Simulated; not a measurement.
Band-structure calculation, with input and output: CdBr$_{2}$ (part 2 of 2)

CdBr$_{2}$ (6 atoms in the cell); DFT, r2SCAN+rVV10, plane waves, PAW, no spin polarisation; cutoff 500 eV, 12×12×2 k-mesh, Fermi–Dirac smearing of 0.03 eV. The structure was built on a prototype by a generator. The geometry comes from this level: r2scan-rvv10.

Geometry of the input (Å; fractional positions):
```
3.8378  0.0000  0.0000
-1.9189  3.3237  0.0000
0.0000  0.0000  13.3346
Cd 0.3333  0.6667  0.2500
Cd 0.6667  0.3333  0.7500
Br 0.6667  0.3333  0.3798
Br 0.6667  0.3333  0.1202
Br 0.3333  0.6667  0.8798
Br 0.3333  0.6667  0.6202
```

### File rho_z.tsv, continued
```
2.444669	2.844360e-1
2.555790	3.128856e-1
2.666912	3.979250e-1
2.778033	5.576223e-1
2.889154	7.926298e-1
3.000276	1.076357e0
3.111397	1.355032e0
3.222518	1.561092e0
3.333640	1.637296e0
3.444761	1.561092e0
3.555882	1.355032e0
3.667003	1.076357e0
3.778125	7.926298e-1
3.889246	5.576223e-1
4.000367	3.979250e-1
4.111489	3.128856e-1
4.222610	2.844360e-1
4.333731	2.895406e-1
4.444853	3.084536e-1
4.555974	3.273500e-1
4.667095	3.386140e-1
4.778217	3.408167e-1
4.889338	3.369492e-1
5.000459	3.310046e-1
5.111581	3.255376e-1
5.222702	3.208582e-1
5.333823	3.147130e-1
5.444945	3.026008e-1
5.556066	2.799696e-1
5.667187	2.456396e-1
5.778309	2.033533e-1
5.889430	1.597534e-1
6.000551	1.207497e-1
6.111672	8.935543e-2
6.222794	6.590865e-2
6.333915	4.940264e-2
6.445036	3.859181e-2
6.556158	3.249614e-2
6.667279	3.052821e-2
6.778400	3.249614e-2
6.889522	3.859181e-2
7.000643	4.940264e-2
7.111764	6.590865e-2
7.222886	8.935543e-2
7.334007	1.207497e-1
7.445128	1.597534e-1
7.556250	2.033533e-1
7.667371	2.456396e-1
7.778492	2.799696e-1
7.889614	3.026008e-1
8.000735	3.147130e-1
8.111856	3.208582e-1
8.222978	3.255376e-1
8.334099	3.310046e-1
8.445220	3.369492e-1
8.556341	3.408167e-1
8.667463	3.386140e-1
8.778584	3.273500e-1
8.889705	3.084536e-1
9.000827	2.895406e-1
9.111948	2.844360e-1
9.223069	3.128856e-1
9.334191	3.979250e-1
9.445312	5.576223e-1
9.556433	7.926298e-1
9.667555	1.076357e0
9.778676	1.355032e0
9.889797	1.561092e0
10.000919	1.637296e0
10.112040	1.561092e0
10.223161	1.355032e0
10.334283	1.076357e0
10.445404	7.926298e-1
10.556525	5.576223e-1
10.667646	3.979250e-1
10.778768	3.128856e-1
10.889889	2.844360e-1
11.001010	2.895406e-1
11.112132	3.084536e-1
11.223253	3.273500e-1
11.334374	3.386140e-1
11.445496	3.408167e-1
11.556617	3.369492e-1
11.667738	3.310046e-1
11.778860	3.255376e-1
11.889981	3.208582e-1
12.001102	3.147130e-1
12.112224	3.026008e-1
12.223345	2.799696e-1
12.334466	2.456396e-1
12.445588	2.033533e-1
12.556709	1.597534e-1
12.667830	1.207497e-1
12.778952	8.935543e-2
12.890073	6.590865e-2
13.001194	4.940264e-2
13.112315	3.859181e-2
13.223437	3.249614e-2
```

### File v_z.tsv
```
# z_ang	v_es[eV]	v_tot[eV]
# format = dft-planar-average/11
# xc	r2scan
# density_cutoff_ev	2500
# datasets	Cd=:simpson_from_first_knot:soft:shift=0	Br=:simpson_from_first_knot:soft:shift=0
# lattice	3.837837452	0.000000000	0.000000000
# lattice	-1.918918726	3.323664729	0.000000000
# lattice	0.000000000	0.000000000	13.334558119
# sites	6
# site	48	-0.000000000	2.215776486	3.333639530
# site	48	1.918918726	1.107888243	10.000918589
# site	35	1.918918726	1.107888243	5.064745309
# site	35	1.918918726	1.107888243	1.602533751
# site	35	-0.000000000	2.215776486	11.732024368
# site	35	-0.000000000	2.215776486	8.269812810
0.000000	1.121124e1	6.592220e0
0.111121	1.117717e1	6.363539e0
0.222243	1.106885e1	5.904629e0
0.333364	1.087434e1	5.324673e0
0.444485	1.056887e1	4.550785e0
0.555607	1.014641e1	3.601639e0
0.666728	9.529060e0	2.372779e0
0.777849	8.487347e0	6.726150e-1
0.888971	6.889094e0	-1.582494e0
1.000092	4.873954e0	-4.252457e0
1.111213	2.757594e0	-7.015346e0
1.222334	8.399758e-1	-9.603873e0
1.333456	-6.957165e-1	-1.184650e1
1.444577	-1.773333e0	-1.352559e1
1.555698	-2.371100e0	-1.450326e1
1.666820	-2.489426e0	-1.472163e1
1.777941	-2.140980e0	-1.421198e1
1.889062	-1.352098e0	-1.304447e1
2.000184	-1.735256e-1	-1.142507e1
2.111305	1.279425e0	-9.584146e0
2.222426	2.762965e0	-7.797963e0
2.333548	3.876985e0	-6.462021e0
2.444669	4.301131e0	-5.895382e0
2.555790	4.044301e0	-6.180922e0
2.666912	3.406789e0	-6.913815e0
2.778033	2.696633e0	-7.802326e0
2.889154	2.010036e0	-8.651761e0
3.000276	1.378235e0	-9.438752e0
3.111397	8.557849e-1	-1.024876e1
3.222518	5.038737e-1	-1.076360e1
3.333640	3.791462e-1	-1.089807e1
3.444761	5.038737e-1	-1.076360e1
3.555882	8.557849e-1	-1.024876e1
3.667003	1.378235e0	-9.438752e0
3.778125	2.010036e0	-8.651761e0
3.889246	2.696633e0	-7.802326e0
4.000367	3.406789e0	-6.913815e0
4.111489	4.044301e0	-6.180922e0
4.222610	4.301131e0	-5.895382e0
4.333731	3.876985e0	-6.462021e0
4.444853	2.762965e0	-7.797963e0
4.555974	1.279425e0	-9.584146e0
4.667095	-1.735256e-1	-1.142507e1
4.778217	-1.352098e0	-1.304447e1
4.889338	-2.140980e0	-1.421198e1
5.000459	-2.489426e0	-1.472163e1
5.111581	-2.371100e0	-1.450326e1
5.222702	-1.773333e0	-1.352559e1
5.333823	-6.957165e-1	-1.184650e1
5.444945	8.399758e-1	-9.603873e0
5.556066	2.757594e0	-7.015346e0
5.667187	4.873954e0	-4.252457e0
5.778309	6.889094e0	-1.582494e0
5.889430	8.487347e0	6.726150e-1
6.000551	9.529060e0	2.372779e0
6.111672	1.014641e1	3.601639e0
6.222794	1.056887e1	4.550785e0
6.333915	1.087434e1	5.324673e0
6.445036	1.106885e1	5.904629e0
6.556158	1.117717e1	6.363539e0
6.667279	1.121124e1	6.592220e0
6.778400	1.117717e1	6.363539e0
6.889522	1.106885e1	5.904629e0
7.000643	1.087434e1	5.324673e0
7.111764	1.056887e1	4.550785e0
7.222886	1.014641e1	3.601639e0
7.334007	9.529060e0	2.372779e0
7.445128	8.487347e0	6.726150e-1
7.556250	6.889094e0	-1.582494e0
7.667371	4.873954e0	-4.252457e0
7.778492	2.757594e0	-7.015346e0
7.889614	8.399758e-1	-9.603873e0
8.000735	-6.957165e-1	-1.184650e1
8.111856	-1.773333e0	-1.352559e1
8.222978	-2.371100e0	-1.450326e1
8.334099	-2.489426e0	-1.472163e1
8.445220	-2.140980e0	-1.421198e1
8.556341	-1.352098e0	-1.304447e1
8.667463	-1.735256e-1	-1.142507e1
8.778584	1.279425e0	-9.584146e0
8.889705	2.762965e0	-7.797963e0
9.000827	3.876985e0	-6.462021e0
9.111948	4.301131e0	-5.895382e0
9.223069	4.044301e0	-6.180922e0
9.334191	3.406789e0	-6.913815e0
9.445312	2.696633e0	-7.802326e0
9.556433	2.010036e0	-8.651761e0
9.667555	1.378235e0	-9.438752e0
9.778676	8.557849e-1	-1.024876e1
9.889797	5.038737e-1	-1.076360e1
10.000919	3.791462e-1	-1.089807e1
10.112040	5.038737e-1	-1.076360e1
10.223161	8.557849e-1	-1.024876e1
10.334283	1.378235e0	-9.438752e0
10.445404	2.010036e0	-8.651761e0
10.556525	2.696633e0	-7.802326e0
10.667646	3.406789e0	-6.913815e0
10.778768	4.044301e0	-6.180922e0
10.889889	4.301131e0	-5.895382e0
11.001010	3.876985e0	-6.462021e0
11.112132	2.762965e0	-7.797963e0
11.223253	1.279425e0	-9.584146e0
11.334374	-1.735256e-1	-1.142507e1
11.445496	-1.352098e0	-1.304447e1
11.556617	-2.140980e0	-1.421198e1
11.667738	-2.489426e0	-1.472163e1
11.778860	-2.371100e0	-1.450326e1
11.889981	-1.773333e0	-1.352559e1
12.001102	-6.957165e-1	-1.184650e1
12.112224	8.399758e-1	-9.603873e0
12.223345	2.757594e0	-7.015346e0
12.334466	4.873954e0	-4.252457e0
12.445588	6.889094e0	-1.582494e0
12.556709	8.487347e0	6.726150e-1
12.667830	9.529060e0	2.372779e0
12.778952	1.014641e1	3.601639e0
12.890073	1.056887e1	4.550785e0
13.001194	1.087434e1	5.324673e0
13.112315	1.106885e1	5.904629e0
13.223437	1.117717e1	6.363539e0
```

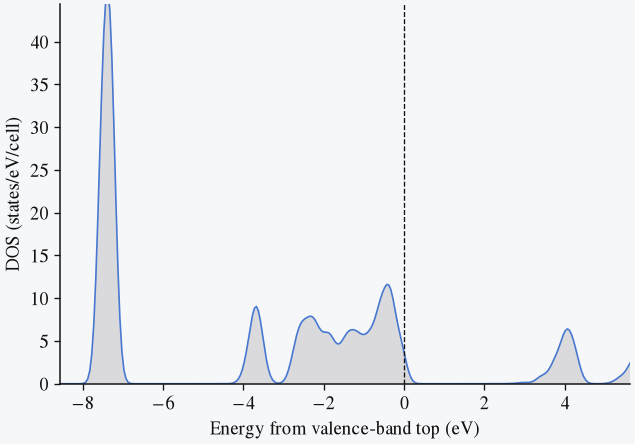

Figure 1. Density of states (the curve is built from the levels of the k mesh with Gaussians 0.3 eV wide, which also blur the band edges), with energies from the valence-band top. There is a gap of 2.63 eV on the k-point mesh. Small ripples come from the finite k-point mesh.

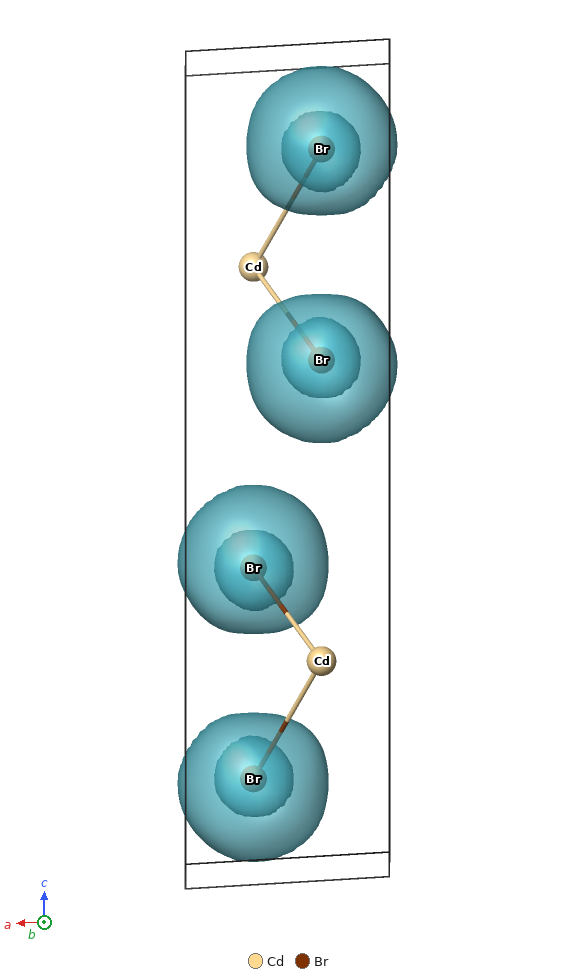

Figure 2. Isosurface of the electron localisation function at 0.75 (cyan), seen at an oblique angle. Only the valence region is drawn (cores and ρ < 0.01 e/Å³ removed). Sticks mark near contacts. The outline is the cell set on symmetry axes. Values along some short contacts: The fields are those of the smooth PAW valence density.

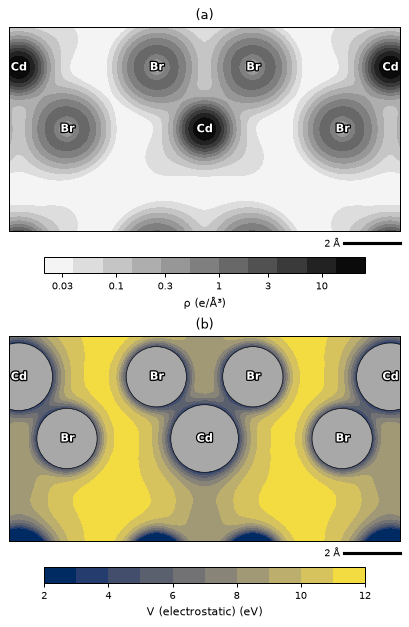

Figure 3. (a) valence electron density; (b) electrostatic potential (local pseudopotential plus Hartree) felt by an electron on the (110) plane of the conventional cell. Grey discs, where drawn, cover atomic cores. The section cuts through Cd and Br sites. Cd–Br (2.81 Å): ρ is about 0.27 e/Å³ halfway. Away from the nuclei the density in this plane falls to 0.006 e/Å³ at its lowest. Outside the cores the potential energy rises away from the atoms and is highest about 2.7 Å from the nearest atoms; outside the discs it spans about 9 eV, and its zero is arbitrary.

### Results in brief

```json
{"quantity": "outcome", "value": "converged"}
{"quantity": "space group (tolerance 0.01 Å)", "value": "P6₃/mmc (194)"}
{"quantity": "electrons treated", "value": "68"}
{"quantity": "free energy", "value": "−27704.1520 eV"}
{"quantity": "Fermi energy", "value": "5.672 eV"}
{"quantity": "gap on the k-point mesh", "value": "2.63 eV"}
{"quantity": "pressure", "value": "0.00 GPa"}
{"quantity": "largest force (length of the vector)", "value": "under 0.001 eV/Å"}
{"quantity": "wall time", "value": "47 s (CPU time 93 s)"}
{"quantity": "peak memory", "value": "1.1 GiB"}
```

Hardware: 2 threads of AMD EPYC 7571. The host was shared, and the program was a development build.
